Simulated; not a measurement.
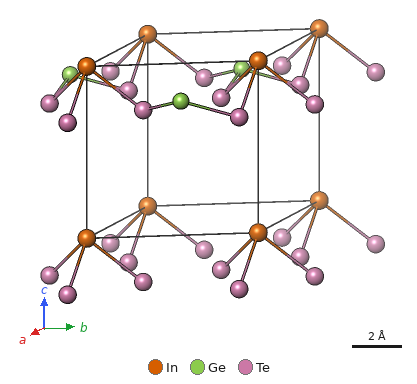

This ball-and-stick model is shown slightly off an axis. Atoms at the boundary of the conventional unit cell (the box) are drawn once for each face, edge or corner they touch. Atoms just outside the outline that bond to atoms inside are added. Cell: a = 7.18 Å, b = 7.18 Å, c = 7.24 Å, α = 90.00°, β = 90.00°, γ = 120.00°.

Provenance: a generated cell, made by putting these elements into a known structure type (the compound may or may not exist in this form); not relaxed. It went into a calculation with the program.

**Characterise what is shown.**

It has the composition InGeTe3. The lattice is primitive hexagonal and the space group P3 (No. 143). One cell contains 1 In, 1 Ge, 3 Te, 5 atoms in all. Each In atom has three Te in a trigonal pyramidal arrangement at about 3.1 Å around it. Each Ge atom is coordinated by three Te in a trigonal pyramidal arrangement at about 2.6 Å. Each Te atom is coordinated by one In and one Ge in a bent arrangement (about 3.1 Å to In, 2.6 Å to Ge). The contacts within bonding distance build InGeTe3 layers parallel to (001).

Results below were computed with an electronic-structure code, DFT, PAW plane waves, PBE, spin-orbit; the settings were a 420 eV plane-wave basis, k-points about 0.20 Å⁻¹ apart, Methfessel-Paxton smearing of 0.27 eV, no moments seeded, so the run stays non-magnetic, spinor wavefunctions.

**Is it conducting or gapped at this level?**

No gap: in this calculation bands cross the Fermi level.

**What are the atomic charges by Bader's partition?**

In +0.47 e; Ge +0.33 e; Te -0.27 e.

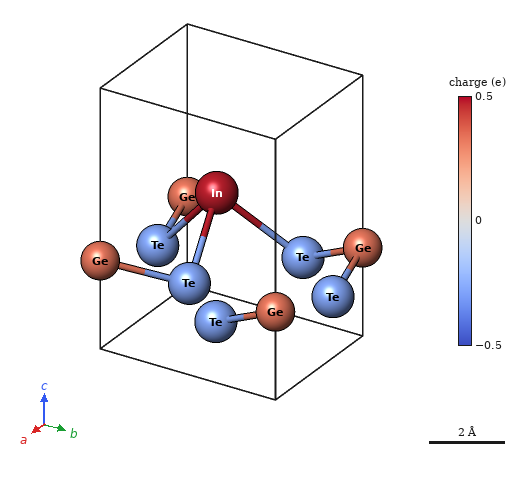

The atoms coloured by those charges. The run's cell of 5 atoms is drawn, so axes and origin can differ from the first picture.

**Has the structure come to rest?**

No. The largest force is 0.59 eV/Å, on Ge. The pressure is -0.2 GPa. The stress isn't hydrostatic: its largest component is 0.6 GPa in size.

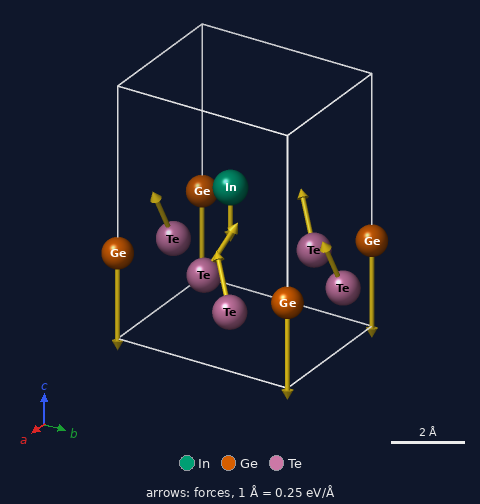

The forces as arrows. The run's cell of 5 atoms is drawn, so axes and origin can differ from the first picture.

Timing: the run behind this (5 atoms in its input) took 6 min on 2 threads (processor not recorded). The program was a development build.
